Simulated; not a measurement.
**Zr: geometry relaxation**

- system: Zr (Fd-3m, 2 atoms in the cell)
- method: DFT, PBEsol, plane waves, PAW, no spin polarisation

The structure was built on a prototype by a generator; it need not be a known phase. Figures and captions count atoms from 1; the log counts them from 0 in places.

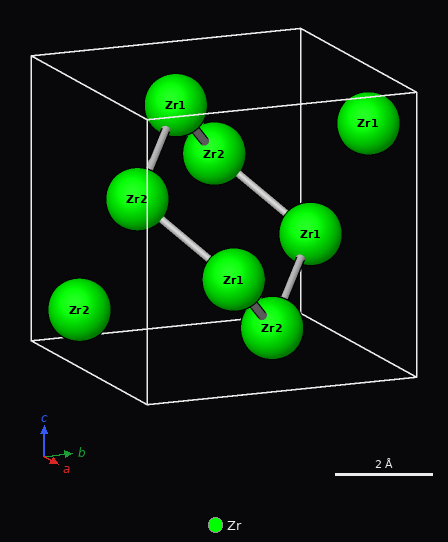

*The starting structure (ball-and-stick view of the cell 4 times as large as that of the calculation, set on its symmetry axes, seen slightly off an axis; atoms are numbered from 1 in the order of the input). An atom can appear more than once, as a periodic image.*

Results in brief:

```json
{"quantity": "outcome", "value": "converged"}
{"quantity": "space group (tolerance 0.01 Å)", "value": "Fd-3m (227)"}
{"quantity": "electrons treated", "value": "24"}
{"quantity": "free energy", "value": "−8252.3968 eV"}
{"quantity": "Fermi energy", "value": "10.127 eV"}
{"quantity": "pressure", "value": "0.04 GPa"}
{"quantity": "final volume", "value": "57.66 Å³"}
{"quantity": "largest force (length of the vector) at the end", "value": "under 0.001 eV/Å"}
{"quantity": "final cell", "value": "a = 4.336 Å, b = 4.336 Å, c = 4.336 Å, α = 60.00°, β = 60.00°, γ = 60.00°"}
{"quantity": "hardware", "value": "1 thread of Arm Neoverse V1, 112 GiB of memory available, shared host"}
{"quantity": "wall time", "value": "11 s"}
{"quantity": "peak memory", "value": "0.36 GiB"}
```

Settings noted for this run: scf.occupations.method = "cold", scf.occupations.width = 0.3, scf.mixing.preconditioner = "kerker". These settings are looser than, or depart from, a standard set-up, so the numbers are not reference values for this system.

Input file:
```yaml
crystal:
  lattice:
    - [0.0, 3.0396135098, 3.0396135098]
    - [3.0396135098, 0.0, 3.0396135098]
    - [3.0396135098, 3.0396135098, 0.0]
  atoms:
    - { symbol: Zr, position: [-0.125, -0.125, -0.125] }
    - { symbol: Zr, position: [0.125, 0.125, 0.125] }
kpoints:
  mp_grid: { grid: [12, 12, 12] }
scf:
  occupations: { method: cold, width: 0.3 }
  mixing: { preconditioner: kerker }
hamiltonian:
  xc: pbesol
  pseudopotentials: { kind: paw }
output:
  forces: true
  stress: true
  write_density: true
  write_potential: true
  elf: true
  volumetric_format: npy
relax:
  f_tol: 0.005
  max_steps: 40
  cell: {}
```

Command:
```bash
dft run input.yaml --threads 1 --pin off --max-ram 2048MiB --backend cpu --events-out ev --progress --plain --runs-dir out
```

Log:
```
The last accepted step is kept in [file] (removed where the run ends without a failure and the disk answers)
Engine: dft, aarch64-unknown-linux-gnu
Pseudopotentials: kind: paw
Pseudopotential: Zr, paw, valence charge 12, recommended cutoff 420 eV (normal), Zr.paw
Functional definition: PBEsol
  exchange = pbesol_x
  correlation = pbesol_c
Crystal: 2 atoms, lattice volume = 56.167 Å³
Basis set: ecut = 420 eV, 1067 PW (Γ), exchange–correlation on 60×60×60 points (8 copies of the dense FFT grid, shifted against one another)
Bands: 16, of which v1, the nominal top of the filled ones, is band 12 counted from 1 (11 counted from 0)
Symmetry: 48 space group operations
Space group: Fd-3m (ITA 227), of the structure as read, at distance tolerance 3.8e-5 Å
k-points: 72 of 1728
Non-local potential: Zr, projectors of the file, l = 0: 3, l = 1: 2, l = 2: 2, l = 3: 2
PAW form: soft (Blöchl's): semilocal exchange-correlation on the pseudo side does not see the compensation charge
PAW frozen core: Zr, regenerated for the run's functional, and the local potential with it (the file was generated under x = pbe(κ = 0.804, μ = 0.2195149727645171), c = pbe(β = 0.06672455060314922))
PAW one-centre angular grid: Zr, 590 points (default); XC on 64 Gauss nodes
Initial density: superposition of atomic densities (neutral atoms: chi_scale 0, normalization atom), corrected by the library's trained network
Initial wavefunctions: pseudopotential atomic-orbital guess
Functional: x = pbesol(κ = 0.804, μ = 0.12345679012345678), c = pbesol(β = 0.046)
SCF iter   1: F=—  HF=-8252.404538 eV  |F-HF|=—  |Δ(HF+E_count)|=         —  Δρ=1.05e-2  dr2=6.20e-2  ethr=1.77e-3  ⟨swp⟩=5.0  Hψ=5174  notcnv=0
SCF iter   2: F=—  HF=-8252.395694 eV  |F-HF|=—  |Δ(HF+E_count)|=   8.84e-3  S|Δr|=    0.00e0  Δρ=5.47e-3  dr2=1.79e-2  ethr=2.58e-4  ⟨swp⟩=1.0  Hψ=1728  notcnv=0
SCF iter   3: F=—  HF=-8252.391585 eV  |F-HF|=—  |Δ(HF+E_count)|=   4.11e-3  S|Δr|=    0.00e0  Δρ=5.99e-4  dr2=2.85e-4  ethr=7.46e-5  ⟨swp⟩=2.0  Hψ=1472  notcnv=0
SCF iter   4: F=—  HF=-8252.391545 eV  |F-HF|=—  |Δ(HF+E_count)|=   4.00e-5  S|Δr|=    0.00e0  Δρ=1.45e-4  dr2=1.26e-5  ethr=1.19e-6  ⟨swp⟩=2.8  Hψ=2042  notcnv=0
SCF iter   5: F=—  HF=-8252.391548 eV  |F-HF|=—  |Δ(HF+E_count)|=   2.99e-6  S|Δr|=    0.00e0  Δρ=4.24e-5  dr2=1.41e-6  ethr=5.25e-8  ⟨swp⟩=1.0  Hψ=1152  notcnv=0
SCF iter   6: F=-8252.391548 eV  HF=-8252.391548 eV  |F-HF|=7.76e-9  |Δ(HF+E_count)|=   2.02e-7  S|Δr|=    0.00e0  Δρ=9.90e-6  dr2=3.65e-8  ethr=4.17e-10  ⟨swp⟩=6.2  Hψ=7350  notcnv=0
SCF 1 converged in 6 iterations: F = -8252.391548 eV  dr2 = 3.65e-8
  greatest PAW one-centre occupation: 0.997 electrons in one spin orbital (limit 2), on the Zr atom at site 1 (counted from 0), in its partial waves of l = 0
relax step   1: F+E_penalty+E_count = -8252.39154796 eV  Δ(F+E_penalty+E_count) = +0.000e0 eV  max|allowed force component| = 9.252e-18 eV/Å  Δτ_max = 0.0000 Å  P = +1.089 GPa  Ω = 56.167 Å³  (6 SCF iters, dr2 threshold 1.00e-7 eV, accepted)
Crystal: 2 atoms, lattice volume = 57.663 Å³
Basis set: ecut = 420 eV, 1139 PW (Γ), exchange–correlation on 60×60×60 points (8 copies of the dense FFT grid, shifted against one another)
Initial density: handed on by an earlier stage of this run
Initial wavefunctions: those handed on with the density
iter 1 solved again at ethr=5.70e-6 eV; its pass at ethr=3.10e-3 eV (dr2=1.37e-3 eV) is discarded
SCF iter   1: F=—  HF=-8252.397010 eV  |F-HF|=—  |Δ(HF+E_count)|=         —  Δρ=1.23e-3  dr2=1.22e-3  ethr=5.70e-6  ⟨swp⟩=1.8  Hψ=7009  notcnv=0
SCF iter   2: F=—  HF=-8252.396789 eV  |F-HF|=—  |Δ(HF+E_count)|=   2.21e-4  S|Δr|=    0.00e0  Δρ=7.55e-4  dr2=5.41e-4  ethr=5.08e-6  ⟨swp⟩=1.0  Hψ=1152  notcnv=0
SCF iter   3: F=—  HF=-8252.396616 eV  |F-HF|=—  |Δ(HF+E_count)|=   1.73e-4  S|Δr|=    0.00e0  Δρ=1.44e-4  dr2=1.22e-5  ethr=2.25e-6  ⟨swp⟩=2.0  Hψ=1409  notcnv=0
SCF iter   4: F=—  HF=-8252.396620 eV  |F-HF|=—  |Δ(HF+E_count)|=   3.12e-6  S|Δr|=    0.00e0  Δρ=2.42e-5  dr2=3.12e-7  ethr=5.09e-8  ⟨swp⟩=2.0  Hψ=1389  notcnv=0
SCF iter   5: F=-8252.396620 eV  HF=-8252.396620 eV  |F-HF|=1.10e-8  |Δ(HF+E_count)|=   1.36e-7  S|Δr|=    0.00e0  Δρ=5.33e-6  dr2=1.45e-8  ethr=8.33e-10  ⟨swp⟩=7.5  Hψ=7055  notcnv=0
SCF 2 converged in 5 iterations: F = -8252.396620 eV  dr2 = 1.45e-8
relax step   2: F+E_penalty+E_count = -8252.39661976 eV  Δ(F+E_penalty+E_count) = -5.072e-3 eV  max|allowed force component| = 1.295e-16 eV/Å  Δτ_max = 0.0000 Å  P = +0.042 GPa  Ω = 57.663 Å³  energy of the carried Pulay correction = -1.281e-4 eV  (5 SCF iters, dr2 threshold 2.00e-7 eV, accepted)
Initial wavefunctions: pseudopotential atomic-orbital guess (no wavefunctions were taken with the density)
iter 1 solved again at ethr=5.29e-8 eV; its pass at ethr=3.10e-3 eV (dr2=1.27e-5 eV) is discarded
SCF iter   1: F=—  HF=-8252.396749 eV  |F-HF|=—  |Δ(HF+E_count)|=         —  Δρ=3.02e-5  dr2=4.68e-8  ethr=5.29e-8  ⟨swp⟩=3.0  Hψ=8688  notcnv=0
SCF iter   2: F=—  HF=-8252.396750 eV  |F-HF|=—  |Δ(HF+E_count)|=   7.14e-7  S|Δr|=    0.00e0  Δρ=1.57e-5  dr2=1.51e-8  ethr=1.95e-10  ⟨swp⟩=2.0  Hψ=1450  notcnv=0
SCF iter   3: F=—  HF=-8252.396750 eV  |F-HF|=—  |Δ(HF+E_count)|=   4.80e-8  S|Δr|=    0.00e0  Δρ=1.09e-6  dr2=6.93e-10  ethr=6.27e-11  ⟨swp⟩=2.5  Hψ=2075  notcnv=0
SCF iter   4: F=—  HF=-8252.396750 eV  |F-HF|=—  |Δ(HF+E_count)|=  3.69e-10  S|Δr|=    0.00e0  Δρ=3.16e-7  dr2=3.59e-11  ethr=2.89e-12  ⟨swp⟩=2.0  Hψ=1264  notcnv=0
SCF iter   5: F=-8252.396750 eV  HF=-8252.396750 eV  |F-HF|=1.82e-12  |Δ(HF+E_count)|=  1.27e-11  S|Δr|=    0.00e0  Δρ=5.13e-8  dr2=1.58e-12  ethr=1.00e-12  ⟨swp⟩=5.0  Hψ=4501  notcnv=0
SCF 3 converged in 5 iterations: F = -8252.396750 eV  dr2 = 1.58e-12
relax step   3: F+E_penalty+E_count = -8252.39675010 eV  Δ(F+E_penalty+E_count) = -1.303e-4 eV  max|allowed force component| = 1.850e-16 eV/Å  Δτ_max = 0.0000 Å  P = +0.043 GPa  Ω = 57.663 Å³  stress off target by 4.33e-2 GPa  SCF on the basis re-selected at this cell (its energy is not comparable with the rows above)  (5 SCF iters)
```

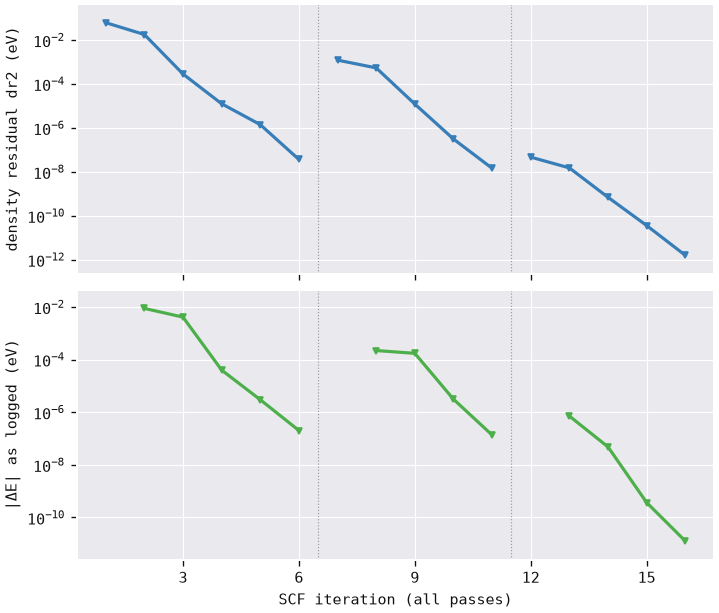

*Convergence of the self-consistent field: density residual dr2 and size of the energy change against the SCF iteration. The dotted lines part the SCF passes of the relaxation: geometry steps, rejected trials and re-solves on a re-selected basis.*

The passes take 6, 5 and 5 iterations.

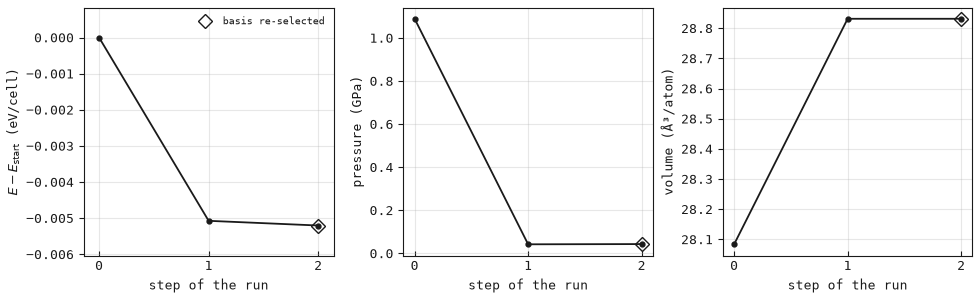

*Progress of the relaxation, step by step (the first geometry is step 0 here and step 1 in the log).*

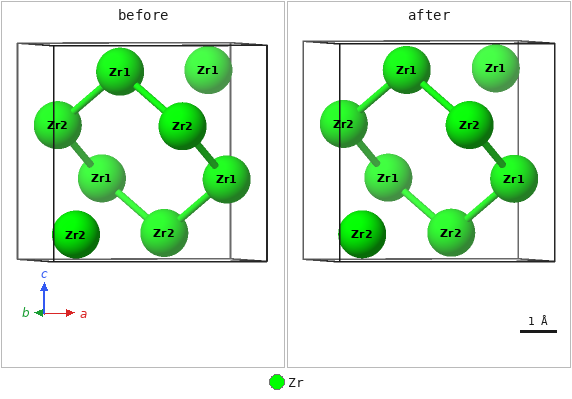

*Before (left) and after (right) the relaxation, at one scale (ball-and-stick view of the cell 4 times as large as that of the calculation, set on its symmetry axes, seen at an oblique angle).*

The atoms keep their places relative to the cell (all moves are under 0.005 Å). The drawn cell changes as follows: a = b = c 6.079 → 6.133 Å (+0.9 %); the volume changes by +2.7 %. Among the contacts that change: Zr1–Zr2 2.632 → 2.656 Å. The space group stays Fd-3m (No. 227). The energy falls by 5.1 meV per cell of the calculation in 1 geometry step. All forces vanish by symmetry, so only the cell relaxes. Pressure: 1.09 GPa at the start and 0.04 GPa at the end. A last SCF at the same geometry on a re-selected plane-wave basis shifts the energy by −0.1 meV per cell of the calculation. (Atoms are counted from 1 in the order of the input.)

```
basis re-selected at this cell: Δ(F+E_penalty+E_count) = -1.303e-4 eV, ΔP = +0.001 GPa vs the last step (what re-selecting the basis moved, of the pressure what is left beyond the Pulay correction that the steps carried, after the strain that the cell walked since its last selection, with what the two solves' SCF thresholds leave and, on support functions, any second-order correction that the steps lacked; it is no measure of the basis error at this ecutwfc). This SCF's stress stands 4.33e-2 GPa from its target on what of the cell is left free (relax.cell.stress_tol is 5.00e-2 GPa) and its largest allowed force component is 1.85e-16 eV/Å (relax.f_tol is 5.00e-3 eV/Å): within both
SCF converged after 5 iterations
Stability not checked: this state was not tested for a lower state beside it, because cold or Methfessel-Paxton smearing, or corrected tetrahedra, fill the levels in a way that the test cannot read (fill_not_monotonic; see scf.lower_state_search)
Free energy (F): -8252.396750 eV
Harris-Foulkes:  -8252.396750 eV  (|F-HF|=1.82e-12)
Internal energy: -8252.379443 eV  (E = F + TS)
E sigma→0 (E₀):  -8252.390981 eV
Entropy (-TS):   -0.017307 eV (-8.653 meV/atom)
Fermi energy:    10.126602 eV
--- Per-component energies (eV) ---
  E_band       = -280.170999
  E_kinetic    = 668.566270
  E_local      = -1724.325412  (includes V_loc(G=0)·N_el)
  E_nonlocal   = 171.510655
  E_hartree    = 574.066158
  E_xc         = -318.622690
  E_vxc        = -377.911879  (∫ρ·V_xc dr)
  E_paw        = -5802.558970  (= ΣΔE_a)
  E_vpaw       = -166.143026  (= ΣTr[D̂ρ^β])
  E_aug_tail   = 0.000050  (compensation charges beyond the density's cutoff)
  E_ewald      = -1821.346945
  E_core_change = 0.331441  (= ΣΔE_core)
  E_smearing   = -0.017307  (= −TS)
  E_closure    = 0.000000  (closes the sum)
  Σ components = -8252.396750   (vs F -8252.396750, Δ=0.00e0)
--- Forces (eV/Å), atoms counted from 1 ---
  atom   1  Zr    -0.00000000    -0.00000000     0.00000000
  atom   2  Zr     0.00000000     0.00000000     0.00000000
  max |Σ_I F_I| component: 3.70e-17 eV/Å
--- Stress (GPa, compression-positive) ---
        0.043321       0.000000       0.000000
        0.000000       0.043321       0.000000
        0.000000       0.000000       0.043321
  P = ⅓ Tr σ = 0.0433 GPa (0.433 kbar)
--- Band table (eV; the first three rows and the last of 72) ---
  k-point 0: bands = ["-38.6803", "-37.9592", "-17.0910", "-17.0910", "-17.0910", "-15.9220", "-15.9220", "-15.9220", "5.9494", "9.1556", "9.1556", "10.1362", "10.1362", "10.1362", "12.3904", "12.3904"]
  k-point 1: bands = ["-38.6715", "-37.9688", "-17.1017", "-17.1017", "-17.0911", "-15.9217", "-15.9101", "-15.9101", "6.0623", "9.0917", "9.0917", "10.1229", "10.2575", "10.2575", "12.1751", "12.3645"]
  k-point 2: bands = ["-38.6461", "-37.9963", "-17.1298", "-17.1298", "-17.0920", "-15.9204", "-15.8786", "-15.8786", "6.3873", "8.9945", "8.9945", "10.0998", "10.4726", "10.4726", "11.6313", "12.3469"]
  k-point 71: bands = ["-38.3275", "-38.3275", "-17.3829", "-17.3829", "-16.5027", "-16.5027", "-15.6054", "-15.6054", "8.0858", "8.0858", "10.1519", "10.1519", "11.0620", "11.0620", "11.3156", "11.3156"]
--- Relaxed structure (2 steps of the walk, 2 accepted, 1 SCFs on fresh bases) ---
  F+E_penalty+E_count = -8252.39675010 eV   max|allowed force component| = 1.850e-16 eV/Å   (the final SCF, on the basis selected at the relaxed cell)
  cell:  # Å, volume = 57.6630 Å³
    - [-1.0700281269080738e-33, 3.0663541210036387, 3.0663541210036387]
    - [3.0663541210036387, -1.3247967285528534e-33, 3.0663541210036387]
    - [3.0663541210036387, 3.0663541210036387, -5.095372032895593e-35]
  atoms:
    - { symbol: Zr, position: [-0.12500000000000003, -0.12500000000000003, -0.12500000000000003] }
    - { symbol: Zr, position: [0.12500000000000003, 0.12500000000000003, 0.12500000000000003] }
```

File v_z.tsv:
```
# z_ang	v_es[eV]	v_tot[eV]
# format = dft-planar-average/11
# xc	pbesol
# density_cutoff_ev	1680
# datasets	Zr=:simpson_from_first_knot:soft:shift=-755746
# lattice	-0.000000000	3.066354121	3.066354121
# lattice	3.066354121	-0.000000000	3.066354121
# lattice	3.066354121	3.066354121	-0.000000000
# sites	2
# site	40	-0.766588530	-0.766588530	-0.766588530
# site	40	0.766588530	0.766588530	0.766588530
0.000000	-3.505555e0	-1.598438e1
0.144549	-3.316274e0	-1.572460e1
0.289099	-2.788515e0	-1.499674e1
0.433648	-2.009098e0	-1.391621e1
0.578197	-1.034754e0	-1.257551e1
0.722747	1.719162e-1	-1.096520e1
0.867296	1.650134e0	-9.051571e0
1.011845	3.369864e0	-6.857140e0
1.156395	5.246372e0	-4.468898e0
1.300944	7.135036e0	-2.053830e0
1.445493	8.854777e0	1.677433e-1
1.590043	1.024096e1	1.988208e0
1.734592	1.124048e1	3.318039e0
1.879141	1.190913e1	4.189177e0
2.023690	1.229470e1	4.660288e0
2.168240	1.242063e1	4.804378e0
2.312789	1.229470e1	4.660288e0
2.457338	1.190913e1	4.189177e0
2.601888	1.124048e1	3.318039e0
2.746437	1.024096e1	1.988208e0
2.890986	8.854777e0	1.677433e-1
3.035536	7.135036e0	-2.053830e0
3.180085	5.246372e0	-4.468898e0
3.324634	3.369864e0	-6.857140e0
3.469184	1.650134e0	-9.051571e0
3.613733	1.719162e-1	-1.096520e1
3.758282	-1.034754e0	-1.257551e1
3.902832	-2.009098e0	-1.391621e1
4.047381	-2.788515e0	-1.499674e1
4.191930	-3.316274e0	-1.572460e1
```

Trajectory as extended XYZ (Å, eV, eV/Å), 3 frames, from step=1 to step=3:
```
2
Lattice="0.0000 3.0396 3.0396 3.0396 0.0000 3.0396 3.0396 3.0396 0.0000" Properties=species:S:1:pos:R:3:forces:R:3 step=1 energy=-8252.39155 pressure_GPa=1.09
Zr   -0.7599   -0.7599   -0.7599    0.0000   0.0000   0.0000
Zr    0.7599    0.7599    0.7599    0.0000   0.0000   0.0000
2
Lattice="0.0000 3.0664 3.0664 3.0664 0.0000 3.0664 3.0664 3.0664 0.0000" Properties=species:S:1:pos:R:3:forces:R:3 step=2 energy=-8252.39662 pressure_GPa=0.04
Zr   -0.7666   -0.7666   -0.7666    0.0000   0.0000   0.0000
Zr    0.7666    0.7666    0.7666    0.0000   0.0000   0.0000
2
Lattice="0.0000 3.0664 3.0664 3.0664 0.0000 3.0664 3.0664 3.0664 0.0000" Properties=species:S:1:pos:R:3:forces:R:3 step=3 energy=-8252.39675 pressure_GPa=0.04
Zr   -0.7666   -0.7666   -0.7666    0.0000   0.0000   0.0000
Zr    0.7666    0.7666    0.7666    0.0000   0.0000   0.0000
```
